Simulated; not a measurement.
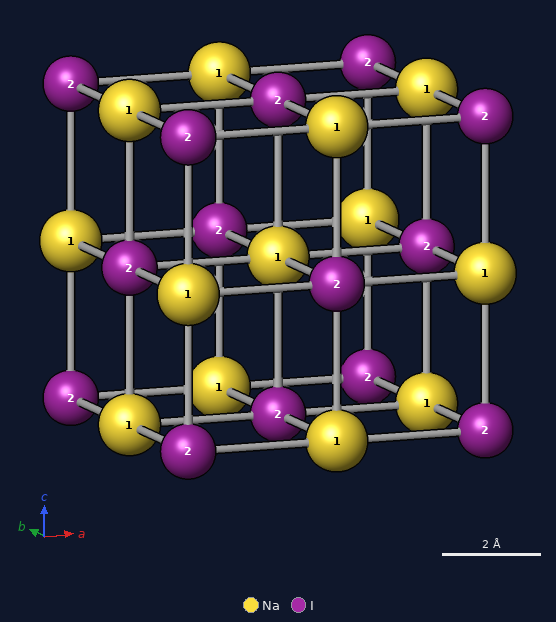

The structure (ball-and-stick view of the cell 4 times as large as that of the calculation, set on its symmetry axes, seen slightly off an axis; atoms are numbered from 1 in the order of the input). Near neighbours in the crystal (not all of them lie inside the picture): Na has 6 I at 3.26 Å; I has 6 Na at 3.26 Å.

# Single-point calculation of NaI

System: NaI (2 atoms in the cell).
Method: DFT PBEsol, scalar-relativistic, plane waves, PAW, no spin polarisation.

The structure was made by a generator, so it may or may not be a known phase. Figures and captions count atoms from 1; the log counts them from 0 in places.

What the program printed:
```
scf.n_extra_bands = 6 over 13 filled bands (N_el = 26.0): the run solves 19 bands
Engine: dft, aarch64-unknown-linux-gnu
Pseudopotentials: kind: paw
Pseudopotential: Na, paw, valence charge 9, recommended cutoff 420 eV (normal), Na.paw
Pseudopotential: I, paw, valence charge 17, recommended cutoff 420 eV (normal), I.paw
Functional definition: PBEsol
  exchange = pbesol_x
  correlation = pbesol_c
Crystal: 2 atoms, lattice volume = 69.588 Å³
Basis set: ecut = 420 eV, 1363 PW (Γ), exchange–correlation on 64×64×64 points (8 copies of the dense FFT grid, shifted against one another)
Bands: 19, of which v1, the nominal top of the filled ones, is band 13 counted from 1 (12 counted from 0)
Symmetry: 48 space group operations
Space group: Fm-3m (ITA 225), of the structure as read, at distance tolerance 4.1e-5 Å
k-points: 16 of 216
Non-local potential: Na, projectors of the file, l = 0: 3, l = 1: 2, l = 2: 1
Non-local potential: I, projectors of the file, l = 0: 2, l = 1: 2, l = 2: 2, l = 3: 2
PAW form: soft (Blöchl's): semilocal exchange-correlation on the pseudo side does not see the compensation charge
PAW frozen core: Na, regenerated for the run's functional, and the local potential with it (the file was generated under x = pbe(κ = 0.804, μ = 0.2195149727645171), c = pbe(β = 0.06672455060314922))
PAW frozen core: I, regenerated for the run's functional, and the local potential with it (the file was generated under x = pbe(κ = 0.804, μ = 0.2195149727645171), c = pbe(β = 0.06672455060314922))
PAW one-centre angular grid: Na, 110 points (default); XC on 64 Gauss nodes
PAW one-centre angular grid: I, 590 points (default); XC on 64 Gauss nodes
Initial density: superposition of atomic densities (neutral atoms: chi_scale 0, normalization atom), corrected by the library's trained network
Initial wavefunctions: pseudopotential atomic-orbital guess
Functional: x = pbesol(κ = 0.804, μ = 0.12345679012345678), c = pbesol(β = 0.046)
SCF iter   1: F=—  HF=-8910.671399 eV  |F-HF|=—  |Δ(HF+E_count)|=         —  Δρ=1.85e-3  dr2=9.45e-4  ethr=1.77e-3  ⟨swp⟩=6.1  Hψ=1625  notcnv=0
preconditioner: auto → none  [insulator: Δε(μ)=3.444 eV  Ē_g=11.629 eV  σ=0.020 eV  W_gap=1.00  n_scr=14 (ndim 8)  ℏωp=12.6 eV  f_vac=0.081  D(μ)=0.00/eV (n_scr^D=0)  ε∞_Penn≈2.2]
SCF iter   2: F=—  HF=-8910.670489 eV  |F-HF|=—  |Δ(HF+E_count)|=   9.10e-4  Δρ=1.08e-3  dr2=1.23e-3  ethr=3.64e-6  ⟨swp⟩=2.0  Hψ=709  notcnv=0  defer=21
SCF iter   3: F=—  HF=-8910.670291 eV  |F-HF|=—  |Δ(HF+E_count)|=   1.98e-4  Δρ=3.88e-4  dr2=8.38e-5  ethr=3.64e-6  ⟨swp⟩=2.0  Hψ=544  notcnv=0  defer=21
SCF iter   4: F=—  HF=-8910.670290 eV  |F-HF|=—  |Δ(HF+E_count)|=   9.46e-7  Δρ=1.10e-4  dr2=4.33e-6  ethr=3.22e-7  ⟨swp⟩=2.0  Hψ=469  notcnv=0  defer=21
SCF iter   5: F=—  HF=-8910.670295 eV  |F-HF|=—  |Δ(HF+E_count)|=   4.37e-6  Δρ=2.88e-5  dr2=6.24e-7  ethr=1.66e-8  ⟨swp⟩=2.0  Hψ=344  notcnv=0  defer=21
SCF iter   6: F=-8910.670295 eV  HF=-8910.670295 eV  |F-HF|=5.99e-8  |Δ(HF+E_count)|=   4.05e-8  Δρ=6.71e-6  dr2=6.63e-8  ethr=3.85e-10  ⟨swp⟩=10.6  Hψ=2178  notcnv=0
SCF 1 converged in 6 iterations: F = -8910.670295 eV  dr2 = 6.63e-8
  greatest PAW one-centre occupation: 0.999 electrons in one spin orbital (limit 2), on the Na atom at site 0 (counted from 0), in its partial waves of l = 0
```

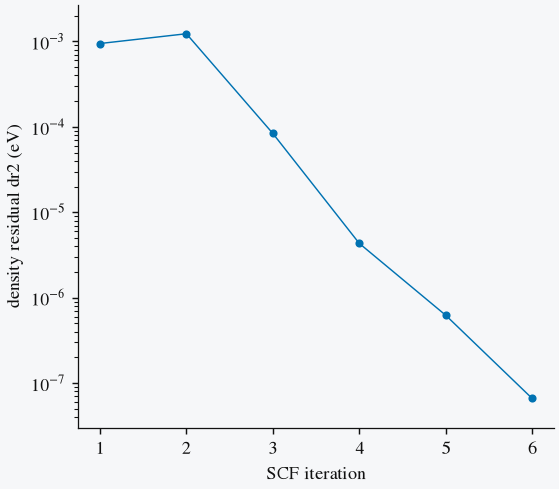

Convergence of the self-consistent field: density residual dr2 against the SCF iteration. The residual falls almost steadily, with no more than small rises.

```
NSCF: frozen V_eff on 86 k-points
NSCF: frozen V_eff on 35 k-points
SCF converged after 6 iterations
Free energy (F): -8910.670295 eV
Harris-Foulkes:  -8910.670295 eV  (|F-HF|=5.99e-8)
Internal energy: -8910.670295 eV  (E = F + TS)
E sigma→0 (E₀):  -8910.670295 eV
Fermi energy:    4.430334 eV
--- Per-component energies (eV) ---
  E_band       = -620.630839
  E_kinetic    = 309.858244
  E_local      = -3385.372845  (includes V_loc(G=0)·N_el)
  E_nonlocal   = 27.575335
  E_hartree    = 1531.377096
  E_xc         = -165.382065
  E_vxc        = -177.857471  (∫ρ·V_xc dr)
  E_paw        = -4990.875299  (= ΣΔE_a)
  E_vpaw       = -457.574140  (= ΣTr[D̂ρ^β])
  E_aug_tail   = -0.000017  (compensation charges beyond the density's cutoff)
  E_ewald      = -2238.317579
  E_core_change = 0.466836  (= ΣΔE_core)
  E_smearing   = -0.000000  (= −TS)
  E_closure    = 0.000000  (closes the sum)
  Σ components = -8910.670295   (vs F -8910.670295, Δ=0.00e0)
--- Forces (eV/Å), atoms counted from 1 ---
  atom   1  Na     0.00000000    -0.00000000     0.00000000
  atom   2  I     -0.00000000     0.00000000    -0.00000000
  max |Σ_I F_I| component: 7.86e-29 eV/Å
--- Stress (GPa, compression-positive) ---
       -0.866565      -0.000000      -0.000000
        0.000000      -0.866565       0.000000
        0.000000      -0.000000      -0.866565
  P = ⅓ Tr σ = -0.8666 GPa (-8.666 kbar)
--- Band table (eV; the first three rows and the last of 16) ---
  k-point 0: bands = ["-47.4953", "-40.2914", "-40.2914", "-40.2880", "-40.2880", "-40.2880", "-19.5722", "-19.5722", "-19.5722", "-8.2880", "2.7070", "2.7070", "2.7070", "6.1536", "10.5815", "10.5815", "10.5815", "12.4415", "12.4415"]
  k-point 1: bands = ["-47.4953", "-40.2914", "-40.2914", "-40.2880", "-40.2880", "-40.2880", "-19.5734", "-19.5723", "-19.5723", "-8.2195", "1.9885", "2.6350", "2.6350", "6.9603", "10.0546", "10.7636", "10.7636", "11.8920", "11.8920"]
  k-point 2: bands = ["-47.4952", "-40.2914", "-40.2914", "-40.2879", "-40.2879", "-40.2879", "-19.5758", "-19.5724", "-19.5724", "-8.0749", "0.9913", "2.5006", "2.5006", "7.6464", "10.3395", "10.3395", "10.5057", "12.6695", "12.9168"]
  k-point 15: bands = ["-47.4952", "-40.2914", "-40.2913", "-40.2880", "-40.2879", "-40.2878", "-19.5753", "-19.5743", "-19.5739", "-7.9207", "1.0836", "1.6353", "1.8497", "7.9867", "9.1051", "11.0763", "11.1853", "14.0483", "14.9568"]
--- Löwdin populations: 2 sites ---
  site symbol       q [e]
     0     Na      8.3687
     1      I     17.5887
  spilling = 0.001638 (of n_electrons = 26.000000)
--- Bader charges: 2 sites ---
  site symbol  charge [e]  shift [e]
     0     Na      0.8566     0.0000
     1      I     -0.8566     0.0000
  estimated error of the sums over rays = 5.7e-5 e
```

File bader_charges.tsv:
```
# site	symbol	x_ang	y_ang	z_ang	partial_charge_e	electrons	volume_ang3	relative_density_drop	shared_charge_e	partial_wave_shift_e
# quadrature_error_electrons = 5.7e-5
0	Na	3.2646	3.2646	3.2646	0.85663	10.14337	10.94	-	0.85663	0.00000
1	I	0.0000	0.0000	0.0000	-0.85663	53.85663	58.65	-	-0.85663	0.00000
```

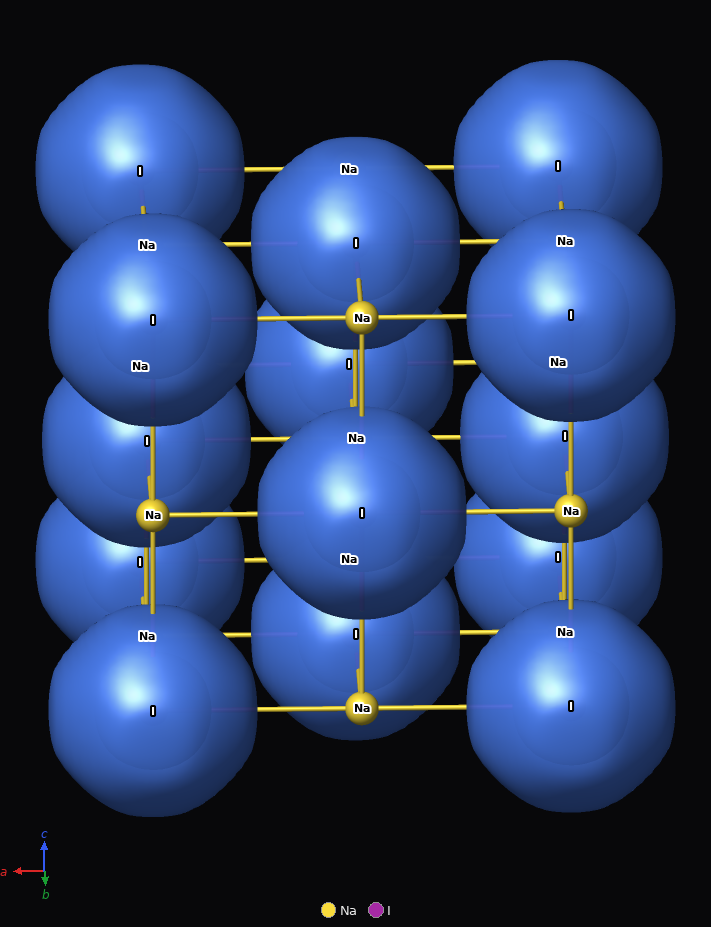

Isosurface of the electron localisation function at 0.65 (blue), seen at an oblique angle. Core shells and regions of very low density are left out. Sticks mark near contacts. The outline is the cell set on symmetry axes. Values along some short contacts: Na–I (3.26 Å): the ELF is about 0.65 at the midpoint, which marks two separate closed shells. The fields are those of the smooth PAW valence density.

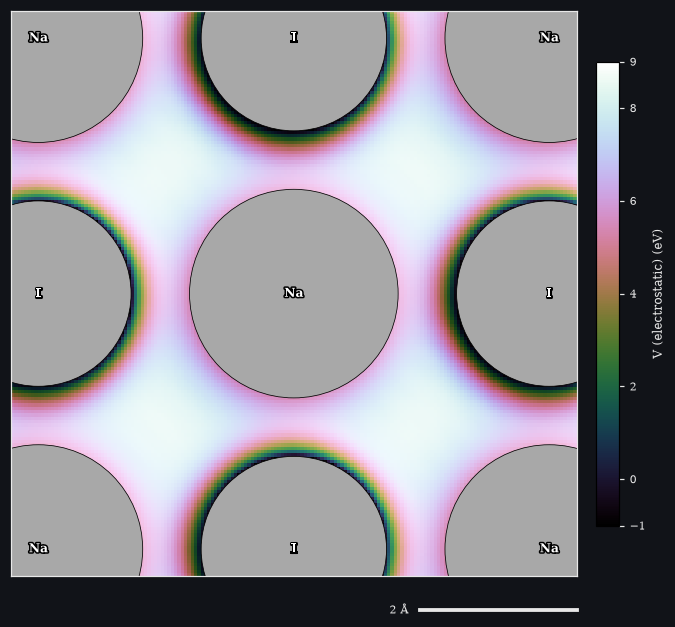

Electrostatic potential energy of an electron on the (001) plane of the conventional cell. Grey discs, where drawn, cover atomic cores. The section cuts through Na and I sites. Outside the cores the potential energy rises away from the atoms and is highest about 2.3 Å from the nearest atoms; outside the discs it spans about 9 eV, and its zero is arbitrary.

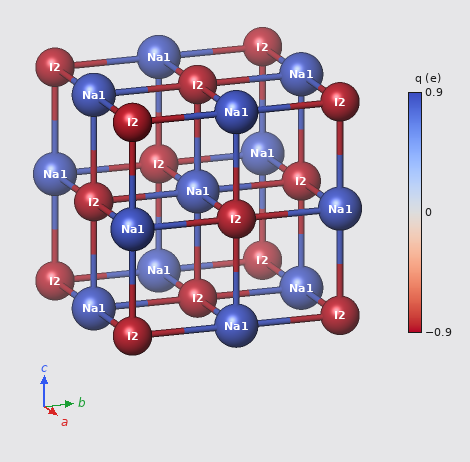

Bader charges, as the colour of each atom (ball-and-stick view of the cell 4 times as large as that of the calculation, set on its symmetry axes, seen slightly off an axis; atoms are numbered from 1 in the order of the input). By element: Na +0.86 and I −0.86 e.

This output came from the following input.

Input:
```yaml
crystal:
  lattice:
    - [0.0, 3.2646422433, 3.2646422433]
    - [3.2646422433, 0.0, 3.2646422433]
    - [3.2646422433, 3.2646422433, 0.0]
  atoms:
    - { symbol: Na, position: [0.5, 0.5, 0.5] }
    - { symbol: I, position: [0.0, 0.0, 0.0] }
basis:
  ecutwfc: 420
kpoints:
  mp_grid: { grid: [6, 6, 6] }
  band_path:
    path:
      - [[0.0, 0.0, 0.0], [0.5, 0.0, 0.5], [0.625, 0.25, 0.625]]
      - [[0.375, 0.375, 0.75], [0.0, 0.0, 0.0], [0.5, 0.5, 0.5], [0.5, 0.25, 0.75], [0.5, 0.0, 0.5]]
    npoints: 14
hamiltonian:
  xc: pbesol
scf:
  occupations: { method: gaussian, width: 0.02 }
  n_extra_bands: 6
output:
  forces: true
  stress: true
  eigenvalues: true
  populations: true
  dos: { projected: true, de: 0.02, nscf_kmesh: { grid: [9, 9, 9] } }
  bader: true
  write_density: true
  write_potential: true
  elf: true
  volumetric_format: npy
```

Launched with:
```bash
dft run input.yaml --threads 1 --pin off --max-ram 2048MiB --backend cpu --events-out ev --progress --plain --runs-dir out
```

Summary:

| quantity | value |
| --- | --- |
| outcome | converged |
| space group (tolerance 0.01 Å) | Fm-3m (225) |
| electrons treated | 26 |
| free energy | −8910.6703 eV |
| Fermi energy | 4.430 eV |
| gap on the k-point mesh | 3.45 eV |
| gap on the band path | 3.45 eV |
| pressure | −0.87 GPa |
| largest force (length of the vector) | under 0.001 eV/Å |
| hardware | 1 thread of Arm Neoverse V2, 24 GiB of memory available, shared host |
| wall time | 11 s |
| peak memory | 0.32 GiB |
